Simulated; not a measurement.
**Geometry relaxation, with input and output: Lu (part 1 of 2)**

The run: geometry relaxation of Lu (Fd-3m, 2 atoms in the cell). Method and program: DFT, LDA, PAW with the program's default frozen-core files, scalar-relativistic, no spin polarisation.

The structure was built on a prototype by a generator; it need not be a known phase. It belongs to a series of runs on one base structure; here: cell relaxed at zero pressure. Figures and captions count atoms from 1; the log counts them from 0 in places.

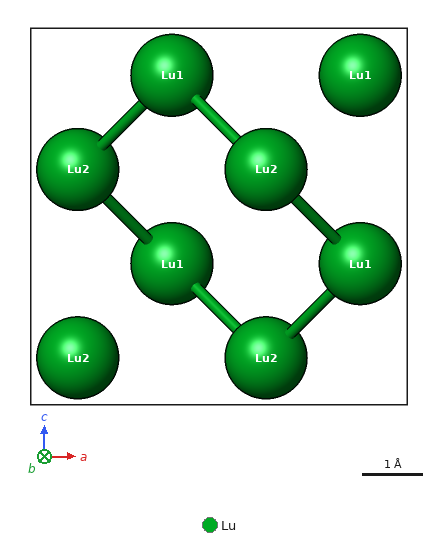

Fig. 1: The structure as given in the input (ball-and-stick view of the cell 4 times as large as that of the calculation, set on its symmetry axes, along the b axis; atoms are numbered from 1 in the order of the input). An atom can appear more than once, as a periodic image.

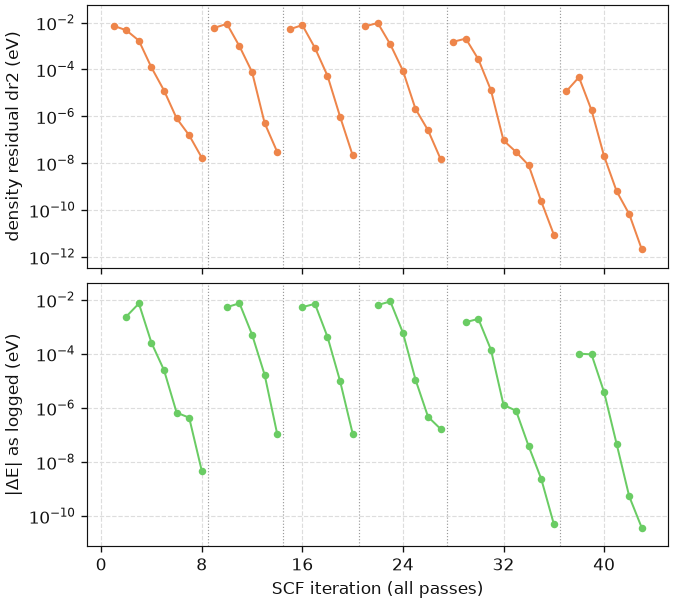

Fig. 2: Convergence of the self-consistent field: density residual dr2 and size of the energy change against the SCF iteration. The dotted lines part the SCF passes of the relaxation: geometry steps, rejected trials and re-solves on a re-selected basis. The 6 passes take 6 to 9 iterations each, 43 in all.

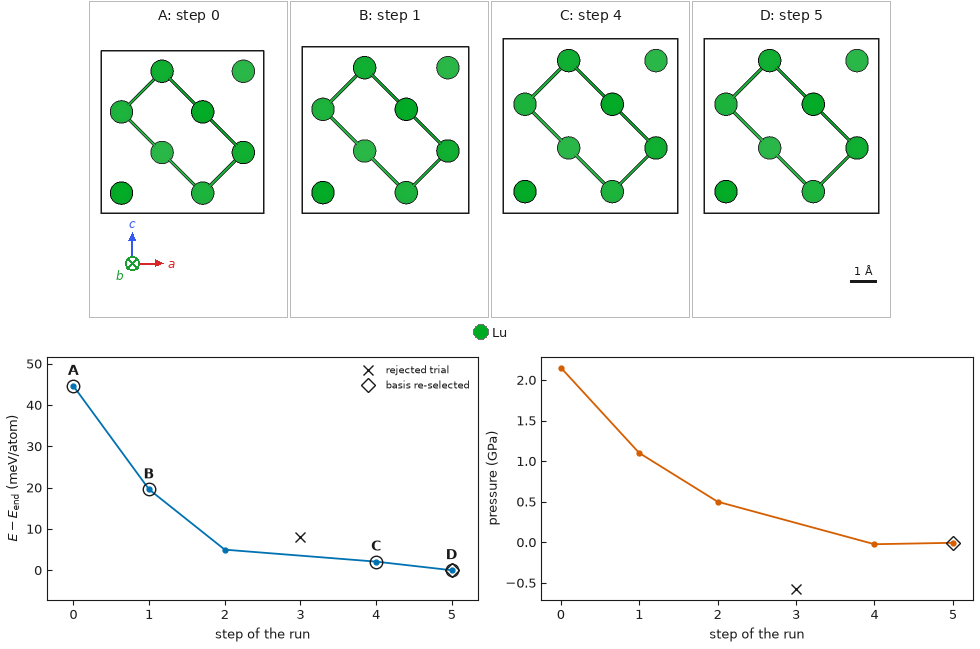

Fig. 3: Frames of the relaxation (ball-and-stick view of the cell 4 times as large as that of the calculation, set on its symmetry axes, along the b axis) above the curves, on which the letters mark them (the first geometry is step 0 here and step 1 in the log).

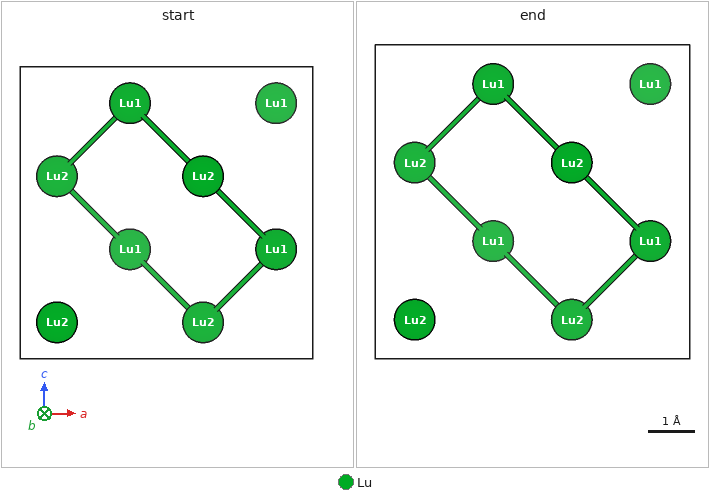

Fig. 4: Before (left) and after (right) the relaxation, at one scale (ball-and-stick view of the cell 4 times as large as that of the calculation, set on its symmetry axes, along the b axis). The energy falls by 42.5 meV per atom in 4 geometry steps. All forces vanish by symmetry, so only the cell relaxes. The pressure goes from 2.15 to −0.01 GPa. The line search rejected the trial step at point 3 (counted from 0) and went back. No atom moves by more than 0.005 Å relative to the cell. Cell: a = b = c 6.384 → 6.863 Å (+7.5 %). Volume +24.2 %. Among the contacts that change: Lu1–Lu2 2.764 → 2.972 Å. The space group stays Fd-3m (No. 227). A last SCF at the same geometry on a re-selected plane-wave basis shifts the energy by −2.1 meV per atom. (Atoms are counted from 1 in the order of the input.)

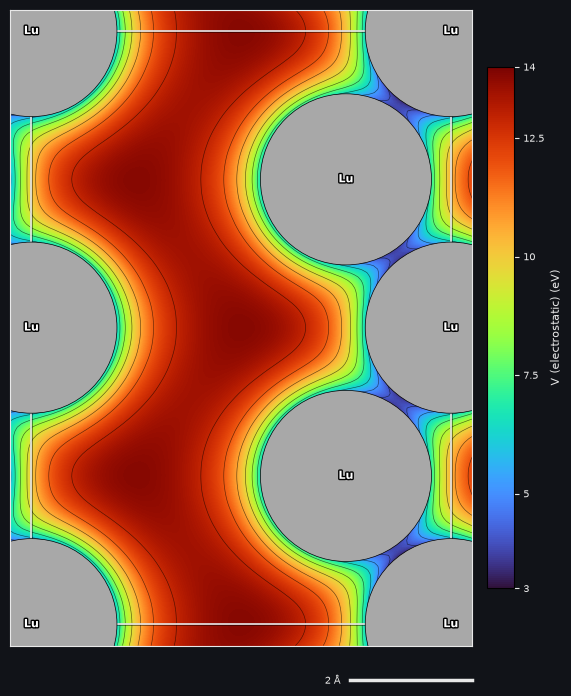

Fig. 5: Electrostatic potential (local pseudopotential plus Hartree) felt by an electron on the (110) plane of the conventional cell. Grey discs, where drawn, cover atomic cores. Outside the cores the potential energy rises away from the atoms and is highest about 3.0 Å from the nearest atoms; outside the discs it spans about 10 eV, and its zero is arbitrary. The plotted fields are those of the smooth pseudo-waves, so they aren't physical inside the PAW spheres.

The input that produced these results follows, with the program's output.

## Input
```yaml
crystal:
  lattice:
    - [0.0, 3.1920702095, 3.1920702095]
    - [3.1920702095, 0.0, 3.1920702095]
    - [3.1920702095, 3.1920702095, 0.0]
  atoms:
    - { symbol: Lu, position: [-0.125, -0.125, -0.125] }
    - { symbol: Lu, position: [0.125, 0.125, 0.125] }
kpoints:
  mp_grid: { grid: [12, 12, 12] }
scf:
  occupations: { method: fermi_dirac, width: 0.05 }
hamiltonian:
  xc: lda
  pseudopotentials: { kind: paw }
output:
  forces: true
  stress: true
  write_density: true
  write_potential: true
  elf: true
  volumetric_format: npy
relax:
  f_tol: 0.005
  max_steps: 40
  cell: {}
```

Launched with:
```bash
dft run input.yaml --threads 1 --pin off --max-ram 2048MiB --backend cpu --events-out ev --progress --plain --runs-dir out
```

## Log
```
band count auto-derived: 31 (N_el = 50.0; filled up to band 25; 30 by the electrons, moments and atoms)
Engine: dft, aarch64-unknown-linux-gnu
Pseudopotentials: kind: paw
Pseudopotential: Lu, paw, valence charge 25, recommended cutoff 420 eV (normal), Lu.paw
Functional definition: SPW92
  exchange = slater_x
  correlation = pw_c
Crystal: 2 atoms, lattice volume = 65.050 Å³
Basis set: ecut = 420 eV, 1243 PW (Γ)
Bands: 31, of which v1, the nominal top of the filled ones, is band 25 counted from 1 (24 counted from 0)
Symmetry: 48 space group operations
Space group: Fd-3m (ITA 227), of the structure as read, at distance tolerance 4.0e-5 Å
k-points: 72 of 1728
Non-local potential: Lu, projectors of the file, l = 0: 3, l = 1: 2, l = 2: 2, l = 3: 3
PAW form: soft (Blöchl's): semilocal exchange-correlation on the pseudo side does not see the compensation charge
PAW frozen core: Lu, regenerated for the run's functional, and the local potential with it (the file was generated under x = pbe(κ = 0.804, μ = 0.2195149727645171), c = pbe(β = 0.06672455060314922))
PAW one-centre angular grid: Lu, 590 points (default); XC on 64 Gauss nodes
Initial density: superposition of atomic densities (neutral atoms: chi_scale 0, normalization atom), corrected by the library's trained network
Initial wavefunctions: pseudopotential atomic-orbital guess
Functional: x = slater, c = lda
SCF iter   1: F=—  HF=-28981.656820 eV  |F-HF|=—  |Δ(HF+E_count)|=         —  Δρ=4.00e-3  dr2=7.30e-3  ethr=1.77e-3  ⟨swp⟩=5.8  Hψ=10842  notcnv=0
preconditioner: auto → LDOS  [metal: Δε(μ)=0.034 eV  Ē_g=12.402 eV  σ=0.050 eV  W_gap=0.17  n_scr=14 (ndim 8)  ℏωp=31.2 eV  f_vac=0.016  D(μ)=3.26/eV (n_scr^D=26)  β→1.0]
SCF iter   2: F=—  HF=-28981.659225 eV  |F-HF|=—  |Δ(HF+E_count)|=   2.41e-3  Δρ=3.51e-3  dr2=4.70e-3  ethr=1.46e-5  ⟨swp⟩=3.0  Hψ=7271  notcnv=0  defer=1
preconditioner: auto → Kerker (q_TF=auto, 2.611 Å⁻¹)  [metal: Δε(μ)=0.031 eV  Ē_g=12.247 eV  σ=0.050 eV  W_gap=0.15  n_scr=14 (ndim 8)  ℏωp=31.2 eV  f_vac=0.007  D(μ)=3.25/eV (n_scr^D=26)  β→0.5]
SCF iter   3: F=—  HF=-28981.651920 eV  |F-HF|=—  |Δ(HF+E_count)|=   7.31e-3  Δρ=1.62e-3  dr2=1.70e-3  ethr=9.40e-6  ⟨swp⟩=3.0  Hψ=6026  notcnv=0  defer=1
SCF iter   4: F=—  HF=-28981.651664 eV  |F-HF|=—  |Δ(HF+E_count)|=   2.57e-4  Δρ=3.59e-4  dr2=1.21e-4  ethr=3.40e-6  ⟨swp⟩=2.0  Hψ=4150  notcnv=0  defer=1
SCF iter   5: F=—  HF=-28981.651639 eV  |F-HF|=—  |Δ(HF+E_count)|=   2.49e-5  Δρ=1.04e-4  dr2=1.26e-5  ethr=2.42e-7  ⟨swp⟩=2.0  Hψ=3745  notcnv=0  defer=1
SCF iter   6: F=—  HF=-28981.651638 eV  |F-HF|=—  |Δ(HF+E_count)|=   6.72e-7  Δρ=4.38e-5  dr2=8.22e-7  ethr=2.53e-8  ⟨swp⟩=2.0  Hψ=3655  notcnv=0  defer=1
SCF iter   7: F=—  HF=-28981.651638 eV  |F-HF|=—  |Δ(HF+E_count)|=   4.34e-7  Δρ=1.61e-5  dr2=1.54e-7  ethr=1.64e-9  ⟨swp⟩=3.1  Hψ=4644  notcnv=0  defer=1
SCF iter   8: F=-28981.651638 eV  HF=-28981.651638 eV  |F-HF|=1.88e-9  |Δ(HF+E_count)|=   4.75e-9  Δρ=6.31e-6  dr2=1.71e-8  ethr=2.00e-10  ⟨swp⟩=12.2  Hψ=21952  notcnv=0
SCF 1 converged in 8 iterations: F = -28981.651638 eV  dr2 = 1.71e-8
  greatest PAW one-centre occupation: 0.999 electrons in one spin orbital (limit 2), on the Lu atom at site 1 (counted from 0), in its partial waves of l = 0
relax step   1: F+E_penalty+E_count = -28981.65163846 eV  Δ(F+E_penalty+E_count) = +0.000e0 eV  max|allowed force component| = 1.388e-17 eV/Å  Δτ_max = 0.0000 Å  P = +2.154 GPa  Ω = 65.050 Å³  (8 SCF iters, dr2 threshold 1.00e-7 eV, accepted)
Crystal: 2 atoms, lattice volume = 70.074 Å³
Basis set: ecut = 420 eV, 1363 PW (Γ)
Initial density: handed on by an earlier stage of this run
Initial wavefunctions: those handed on with the density
iter 1 solved again at ethr=9.43e-6 eV; its pass at ethr=3.10e-3 eV (dr2=4.71e-3 eV) is discarded
SCF iter   1: F=—  HF=-28981.704368 eV  |F-HF|=—  |Δ(HF+E_count)|=         —  Δρ=3.74e-3  dr2=5.95e-3  ethr=9.43e-6  ⟨swp⟩=2.9  Hψ=20425  notcnv=0
preconditioner: auto → LDOS  [metal: Δε(μ)=0.005 eV  Ē_g=12.339 eV  σ=0.050 eV  W_gap=0.03  n_scr=14 (ndim 8)  ℏωp=30.1 eV  f_vac=0.022  D(μ)=3.42/eV (n_scr^D=26)  β→1.0]
SCF iter   2: F=—  HF=-28981.709720 eV  |F-HF|=—  |Δ(HF+E_count)|=   5.35e-3  Δρ=4.21e-3  dr2=8.86e-3  ethr=9.43e-6  ⟨swp⟩=3.8  Hψ=6928  notcnv=0  recentre
SCF iter   3: F=—  HF=-28981.702276 eV  |F-HF|=—  |Δ(HF+E_count)|=   7.44e-3  Δρ=1.36e-3  dr2=9.75e-4  ethr=9.43e-6  ⟨swp⟩=4.1  Hψ=7924  notcnv=0  defer=1
SCF iter   4: F=—  HF=-28981.701757 eV  |F-HF|=—  |Δ(HF+E_count)|=   5.19e-4  Δρ=2.26e-4  dr2=7.81e-5  ethr=1.95e-6  ⟨swp⟩=3.7  Hψ=5814  notcnv=0  defer=1
SCF iter   5: F=—  HF=-28981.701740 eV  |F-HF|=—  |Δ(HF+E_count)|=   1.69e-5  Δρ=2.66e-5  dr2=5.14e-7  ethr=1.56e-7  ⟨swp⟩=2.6  Hψ=3203  notcnv=0  defer=1
SCF iter   6: F=-28981.701740 eV  HF=-28981.701740 eV  |F-HF|=6.59e-9  |Δ(HF+E_count)|=   1.09e-7  Δρ=9.30e-6  dr2=3.01e-8  ethr=4.00e-10  ⟨swp⟩=14.4  Hψ=28640  notcnv=0
SCF 2 converged in 6 iterations: F = -28981.701740 eV  dr2 = 3.01e-8
relax step   2: F+E_penalty+E_count = -28981.70174004 eV  Δ(F+E_penalty+E_count) = -5.010e-2 eV  max|allowed force component| = 1.665e-16 eV/Å  Δτ_max = 0.0000 Å  P = +1.101 GPa  Ω = 70.074 Å³  energy of the carried Pulay correction = -1.061e-3 eV  (6 SCF iters, dr2 threshold 2.00e-7 eV, accepted)
Crystal: 2 atoms, lattice volume = 76.227 Å³
Basis set: ecut = 420 eV, 1459 PW (Γ)
iter 1 solved again at ethr=6.19e-6 eV; its pass at ethr=3.10e-3 eV (dr2=3.10e-3 eV) is discarded
SCF iter   1: F=—  HF=-28981.733112 eV  |F-HF|=—  |Δ(HF+E_count)|=         —  Δρ=3.70e-3  dr2=5.20e-3  ethr=6.19e-6  ⟨swp⟩=2.9  Hψ=20560  notcnv=0
eigensolver tolerance schedule calibrated: the retry pair's looser diagonalisation under-reported the residual by θ = 0.40 (0.15/decade); ethr = c·dr2/N_el runs at the constant in force after the calibration composes with the one it found (an armed cap, an earlier calibration), c = 4.5e-2
preconditioner: auto → LDOS  [metal: Δε(μ)=0.022 eV  Ē_g=12.268 eV  σ=0.050 eV  W_gap=0.11  n_scr=14 (ndim 8)  ℏωp=28.8 eV  f_vac=0.033  D(μ)=3.72/eV (n_scr^D=26)  β→1.0]
SCF iter   2: F=—  HF=-28981.738449 eV  |F-HF|=—  |Δ(HF+E_count)|=   5.34e-3  Δρ=3.79e-3  dr2=7.83e-3  ethr=4.63e-6  ⟨swp⟩=4.1  Hψ=7483  notcnv=0  recentre
SCF iter   3: F=—  HF=-28981.731344 eV  |F-HF|=—  |Δ(HF+E_count)|=   7.11e-3  Δρ=1.37e-3  dr2=8.35e-4  ethr=4.63e-6  ⟨swp⟩=4.0  Hψ=7909  notcnv=0
SCF iter   4: F=—  HF=-28981.730916 eV  |F-HF|=—  |Δ(HF+E_count)|=   4.27e-4  Δρ=1.96e-4  dr2=5.38e-5  ethr=7.43e-7  ⟨swp⟩=3.0  Hψ=5627  notcnv=0
SCF iter   5: F=—  HF=-28981.730906 eV  |F-HF|=—  |Δ(HF+E_count)|=   9.93e-6  Δρ=2.73e-5  dr2=9.68e-7  ethr=4.79e-8  ⟨swp⟩=3.0  Hψ=4240  notcnv=0
SCF iter   6: F=-28981.730906 eV  HF=-28981.730906 eV  |F-HF|=1.38e-8  |Δ(HF+E_count)|=   1.13e-7  Δρ=6.65e-6  dr2=2.17e-8  ethr=1.78e-10  ⟨swp⟩=13.8  Hψ=27373  notcnv=0
SCF 3 converged in 6 iterations: F = -28981.730906 eV  dr2 = 2.17e-8
relax step   3: F+E_penalty+E_count = -28981.73090618 eV  Δ(F+E_penalty+E_count) = -2.917e-2 eV  max|allowed force component| = 1.099e-16 eV/Å  Δτ_max = 0.0000 Å  P = +0.501 GPa  Ω = 76.227 Å³  energy of the carried Pulay correction = -2.258e-3 eV  (6 SCF iters, dr2 threshold 2.00e-7 eV, accepted)
Crystal: 2 atoms, lattice volume = 86.744 Å³
Basis set: ecut = 420 eV, 1687 PW (Γ)
iter 1 solved again at ethr=1.35e-5 eV; its pass at ethr=3.10e-3 eV (dr2=6.74e-3 eV) is discarded
SCF iter   1: F=—  HF=-28981.727614 eV  |F-HF|=—  |Δ(HF+E_count)|=         —  Δρ=4.17e-3  dr2=7.00e-3  ethr=1.35e-5  ⟨swp⟩=3.1  Hψ=20705  notcnv=0
preconditioner: auto → LDOS  [metal: Δε(μ)=0.019 eV  Ē_g=12.230 eV  σ=0.050 eV  W_gap=0.09  n_scr=14 (ndim 8)  ℏωp=27.0 eV  f_vac=0.067  D(μ)=4.68/eV (n_scr^D=58)  β→1.0]
SCF iter   2: F=—  HF=-28981.734036 eV  |F-HF|=—  |Δ(HF+E_count)|=   6.42e-3  Δρ=3.89e-3  dr2=9.62e-3  ethr=1.35e-5  ⟨swp⟩=3.0  Hψ=6689  notcnv=0  recentre
SCF iter   3: F=—  HF=-28981.725360 eV  |F-HF|=—  |Δ(HF+E_count)|=   8.68e-3  Δρ=1.59e-3  dr2=1.17e-3  ethr=1.35e-5  ⟨swp⟩=3.0  Hψ=7225  notcnv=0
SCF iter   4: F=—  HF=-28981.724755 eV  |F-HF|=—  |Δ(HF+E_count)|=   6.05e-4  Δρ=2.63e-4  dr2=8.85e-5  ethr=2.34e-6  ⟨swp⟩=3.0  Hψ=5283  notcnv=0
SCF iter   5: F=—  HF=-28981.724767 eV  |F-HF|=—  |Δ(HF+E_count)|=   1.11e-5  Δρ=6.06e-5  dr2=2.06e-6  ethr=1.77e-7  ⟨swp⟩=3.1  Hψ=3563  notcnv=0
SCF iter   6: F=—  HF=-28981.724766 eV  |F-HF|=—  |Δ(HF+E_count)|=   4.68e-7  Δρ=2.29e-5  dr2=2.51e-7  ethr=4.11e-9  ⟨swp⟩=3.0  Hψ=5797  notcnv=0
SCF iter   7: F=-28981.724766 eV  HF=-28981.724766 eV  |F-HF|=4.88e-9  |Δ(HF+E_count)|=   1.66e-7  Δρ=6.13e-6  dr2=1.48e-8  ethr=4.00e-10  ⟨swp⟩=11.8  Hψ=20450  notcnv=0
SCF 4 converged in 7 iterations: F = -28981.724766 eV  dr2 = 1.48e-8
relax step   4: F+E_penalty+E_count = -28981.72476621 eV  Δ(F+E_penalty+E_count) = +6.140e-3 eV  max|allowed force component| = 1.475e-17 eV/Å  Δτ_max = 0.0000 Å  P = -0.571 GPa  Ω = 86.744 Å³  energy of the carried Pulay correction = -4.082e-3 eV  (7 SCF iters, dr2 threshold 2.00e-7 eV, rejected (line search))
```

Run time: the run behind this (2 atoms in its input) took 83 s (wall time) on one thread of Arm Neoverse V1, with a peak memory of 0.43 GiB. The host was shared, and the program was a development build.
